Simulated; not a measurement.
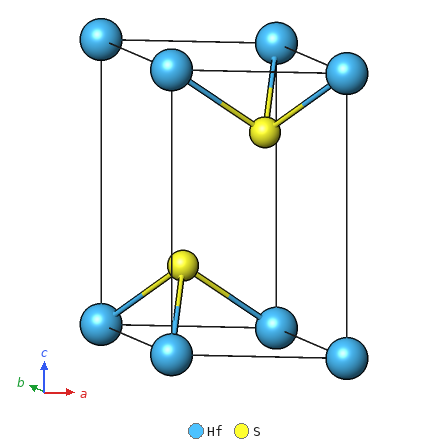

System: HfS₂, space group P-3m1 (No. 164) (cell built by us, not taken from a database). The picture shows the cell.

Input of the run:
```
crystal:
  lattice:
    - [3.5939929989, 0.0, 0.0]
    - [-1.7969964994, 3.1124892381, 0.0]
    - [0.0, 0.0, 5.9077499414]
  atoms:
    - { symbol: Hf, position: [0.0, 0.0, 0.0] }
    - { symbol: S, position: [0.3333333333, 0.6666666667, 0.2461223942] }
    - { symbol: S, position: [0.6666666667, 0.3333333333, 0.7538776058] }
kpoints:
  mp_grid: { grid: [6, 6, 4] }
hamiltonian:
  xc: r2scan
scf:
  occupations: { method: fixed }
dielectric: {}
```

Command:
```bash
dft run input.yaml --threads 2 --pin off --max-ram 18432MiB --backend cpu --events-out ev --progress --plain --runs-dir out
```

Computed with an electronic-structure code: Born effective charges by linear response at the zone centre, in units of the proton charge, Cartesian axes of the given cell; DFT, r2SCAN, plane waves, PAW. Level: r2SCAN, no spin polarisation.

periodic directions 3; potentials PAW; wave cutoff 500 eV; k mesh 6×6×4.

What does the calculation give for the mean Born effective charge of each atom? The cases: Hf; S 1; S 2.

The largest in size is that of Hf, 4.98 e, and the charges add up to 0.00 e. Hf is the most anisotropic: its diagonal components run from 1.95 to 6.50 e.

```json
{"atom": "Hf", "mean Born effective charge (e)": "4.98", "Born charge xx (e)": "6.497", "Born charge zz (e)": "1.952"}
{"atom": "S 1", "mean Born effective charge (e)": "-2.49", "Born charge xx (e)": "-3.249", "Born charge zz (e)": "-0.976"}
{"atom": "S 2", "mean Born effective charge (e)": "-2.49", "Born charge xx (e)": "-3.249", "Born charge zz (e)": "-0.976"}
```

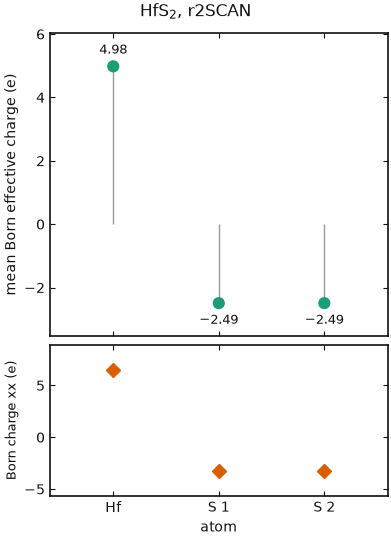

Time and hardware: the run behind this (3 atoms in its input) took 3.8 min of wall time on 2 threads of AMD EPYC 7R13 (Zen 3), with a peak memory of 2.3 GiB. The host was shared, and the program was a development build.
